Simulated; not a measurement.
System: ZrPbO₃, space group Pm-3m (No. 221) (cell built by us, not taken from a database).

The given structure:
```xyz
5
Lattice="4.1599 0.0000 0.0000 0.0000 4.1599 0.0000 0.0000 0.0000 4.1599" Properties=species:S:1:pos:R:3 pbc="T T T"
Pb    0.0000    0.0000    0.0000
Zr    2.0800    2.0800    2.0800
O     2.0800    2.0800    0.0000
O     2.0800    0.0000    2.0800
O     0.0000    2.0800    2.0800
```

How it was computed, with an electronic-structure code: harmonic phonon frequencies at the zone centre with atoms at rest in the given cell, without the long-range term of polar modes, the three translations left out, imaginary frequencies are negative; plane waves with PAW datasets, Γ-centred k mesh. Level: r2SCAN, no spin polarisation.

```csv
setting,value
wave cutoff,500 eV
k mesh,6×6×6
occupations,fixed
pressure,0 GPa
phonon method,linear response
```

What does the calculation give for the zone-centre optical phonon frequencies (the three acoustic modes are left out)?

Three modes are imaginary, the softest at 134.8i cm⁻¹, so the structure is dynamically unstable. The highest mode lies at 546.1 cm⁻¹ (without the field of polar modes). The optical modes lie at 134.8i (×3), 103.8 (×3), 168.1 (×3), 546.1 (×3) cm⁻¹.

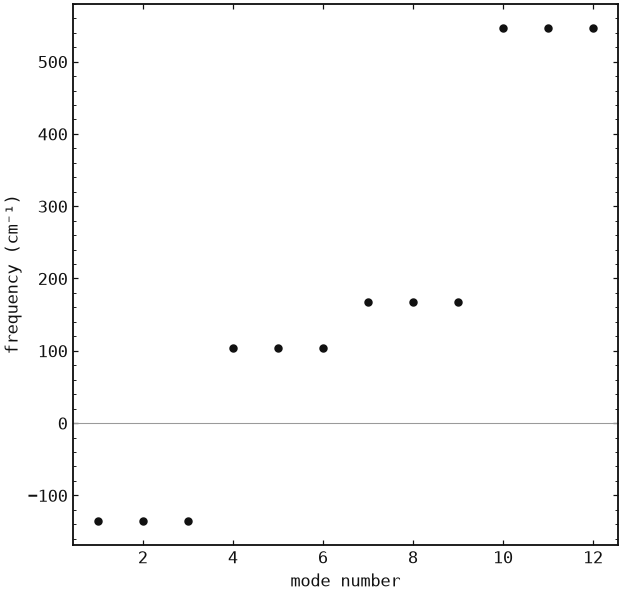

Imaginary frequencies are drawn as negative.

Limits of the calculation: response not fully shown to be converged on the k mesh.

Cost: the r2SCAN phonon run behind this took 3.9 min of wall time on 2 threads of Arm Neoverse V1, with a peak memory of 2.5 GiB. Command: `dft run input.yaml --threads 2 --pin off --max-ram 7168MiB --backend cpu --events-out ev --progress --plain --runs-dir out`. The host was shared, so the time is rough. The program was a development build.
